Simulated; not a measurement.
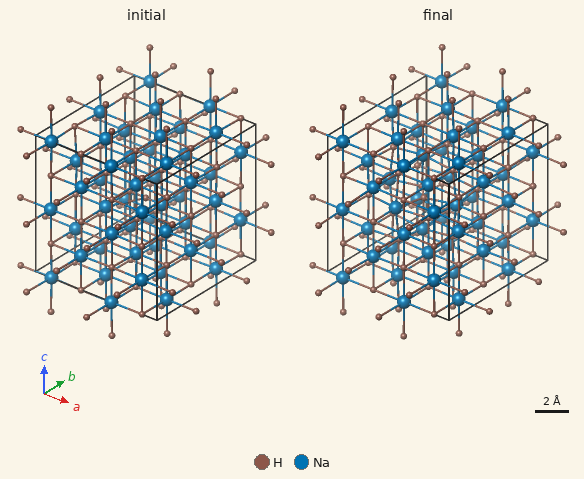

The structure of a defect cell of composition H33Na32 (cell charge +1) before (left) and after (right) a relaxation, at one scale.

Style: ball-and-stick. Shown: the cell of the calculation (origin shifted), from a free direction.

The calculation used DFT, PBEsol, PAW, plane waves. (plane-wave cutoff 420 eV; k-point mesh 1 × 1 × 1; mesh shifted by (0.25, 0.25, 0.25); no spin polarisation; atoms relaxed in a fixed cell; force threshold 0.03 eV/Å; at most 80 steps)

> Describe what moved and what it gained.

After 8 geometry steps the energy has fallen by 4.132 eV per cell of the calculation. Largest force component: 9.9 eV/Å at the start, 0.0075 eV/Å at the end. The atom that moves furthest is an H atom (0.98 Å roughly along [−3 −1 −1]). By element the largest moves are H 0.98 Å, Na 0.25 Å. The lattice vectors keep their values. Some distances before and after: H–Na 1.275 → 2.403 Å, H–H 1.302 → 0.767 Å, H–Na 2.381 → 2.825 Å, H–Na 2.412 → 2.843 Å. New near contacts form: H–H (1.30 → 0.77 Å). Bond angles that change, for instance: Na–H–Na 88.9° → 104.2°, Na–H–Na 90.0° → 104.1°, H–Na–H 91.5° → 77.7°. The run took 44 s on 7 threads of Arm Neoverse-V2, peak memory 1.5 GiB.

Limits of the set-up: the cell is charged, on a uniform background, and energies carry no finite-size correction.
